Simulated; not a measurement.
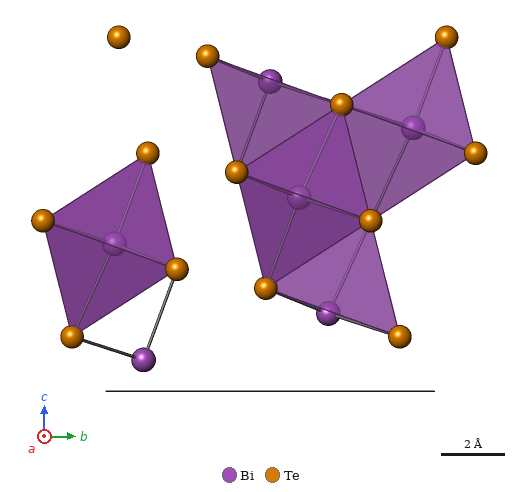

A slab of composition Bi$_{2}$Te$_{3}$ (cut from the R-3m phase), before the relaxation. The picture is a polyhedral view of the cell of the calculation, outlined in the plane, without the vacuum (origin shifted), seen along the a axis.

The slab is the (0 1 2) face of Bi2Te3.

All numbers below come from DFT PBE+D3(BJ), scalar-relativistic, plane waves, PAW.

The input:
```yaml
crystal:
  lattice:
    - [4.3877690381, 0.0, 0.0]
    - [0.0, 10.4143177318, 0.0]
    - [0.0, 0.0, 25.2498283745]
  atoms:
    - { symbol: Bi, position: [0.0, 0.1293063991, 0.2970317219] }
    - { symbol: Te, position: [0.5, 0.9112443772, 0.3261940908] }
    - { symbol: Bi, position: [0.0, 0.6931823553, 0.3553564597] }
    - { symbol: Te, position: [0.5, 0.5023738196, 0.387337804] }
    - { symbol: Te, position: [0.0, 0.2313593119, 0.4110230111] }
    - { symbol: Bi, position: [0.5, 0.0405507762, 0.4430043554] }
    - { symbol: Te, position: [0.0, 0.8224887544, 0.4721667243] }
    - { symbol: Bi, position: [0.5, 0.6044267325, 0.5013290932] }
    - { symbol: Te, position: [0.0, 0.4136181968, 0.5333104375] }
    - { symbol: Te, position: [0.5, 0.1426036891, 0.5569956446] }
    - { symbol: Bi, position: [0.0, 0.9517951534, 0.5889769889] }
    - { symbol: Te, position: [0.5, 0.7337331316, 0.6181393578] }
    - { symbol: Bi, position: [0.0, 0.5156711097, 0.6473017267] }
    - { symbol: Te, position: [0.5, 0.324862574, 0.679283071] }
    - { symbol: Te, position: [0.0, 0.0538480663, 0.7029682781] }
basis:
  ecutwfc: 420
kpoints:
  mp_grid: { grid: [8, 4, 1] }
hamiltonian:
  xc: pbe
  dispersion: d3bj
scf:
  occupations: { method: gaussian, width: 0.05 }
output:
  forces: true
  eigenvalues: true
  write_density: true
  write_potential: true
  elf: true
  volumetric_format: npy
relax:
  adjacent_minimum: "off"
  f_tol: 0.02
  max_steps: 60
efield:
  axis: 3
  dipole_correction: true
  ramp_width: 0.04
```

Launched with:
```bash
dft run input.yaml --threads 8 --pin off --max-ram 15360MiB --backend cpu --events-out ev --progress --plain --runs-dir out
```

Q: Where does the relaxation end?

A: The atom that moves furthest relative to the structure's centre is Bi13 (0.49 Å within the plane). By element the largest moves are Bi 0.49 Å, Te 0.48 Å. The lattice vectors keep their values. Some distances before and after: Te4–Bi8 3.068 → 3.439 Å, Te12–Bi13 3.242 → 3.556 Å, Bi3–Te7 3.242 → 2.936 Å, Bi8–Te12 3.242 → 2.952 Å. Among the angles between lasting bonds that change: Bi1–Te2–Bi3 180.0° → 162.6°, Bi3–Te2–Bi6 94.8° → 82.3°, Te2–Bi1–Te2 85.2° → 95.6°. Over 8 accepted moves (9 points after the start) the energy falls by 1.038 eV per cell of the calculation. The largest force component goes from 1.1 to 0.015 eV/Å. 1 step only repeated the SCF at the same geometry. The run took 9.9 min on 8 threads of Arm Neoverse V1, on a shared host, peak memory 6.1 GiB.

History of the run:

```
step  E − E(0), meV/atom  largest force component, eV/Å                         note
   0                0.00                         1.1213                             
   1              -47.22                         0.5865                             
   2              -62.42                         0.4572                             
   3              -67.88                         0.1709                             
   4              -68.52                         0.0943                             
   5              -69.07                         0.0459                             
   6              -69.14                         0.0296                             
   7              -69.17                         0.0363                             
   8              -69.20                         0.0146                             
   9              -69.20                         0.0146  same geometry, SCF repeated
```

The structure at the end:

```xyz
15
Lattice="4.3878 0.0000 0.0000 0.0000 10.4143 0.0000 0.0000 0.0000 25.2498" Properties=species:S:1:pos:R:3 pbc="T T T"
Bi    4.3878    1.4038    7.6682
Te    2.1939    9.8418    7.9041
Bi    4.3878    7.4081    9.1585
Te    2.1939    5.4248    9.5892
Te    4.3878    2.5197   10.3555
Bi    2.1939    0.4840   11.2739
Te    4.3878    8.6300   11.8275
Bi    2.1939    6.3538   12.9007
Te    4.3878    4.2765   13.4492
Te    2.1939    1.5264   14.0250
Bi    4.3878    9.8745   15.0629
Te    2.1939    7.5724   15.5899
Bi    4.3878    4.8812   16.3554
Te    2.1939    2.9360   17.0460
Te    4.3878    0.5073   17.6831
```

After the run, drawn alike:

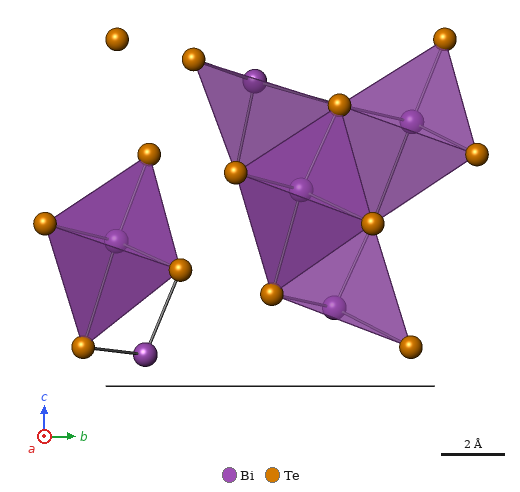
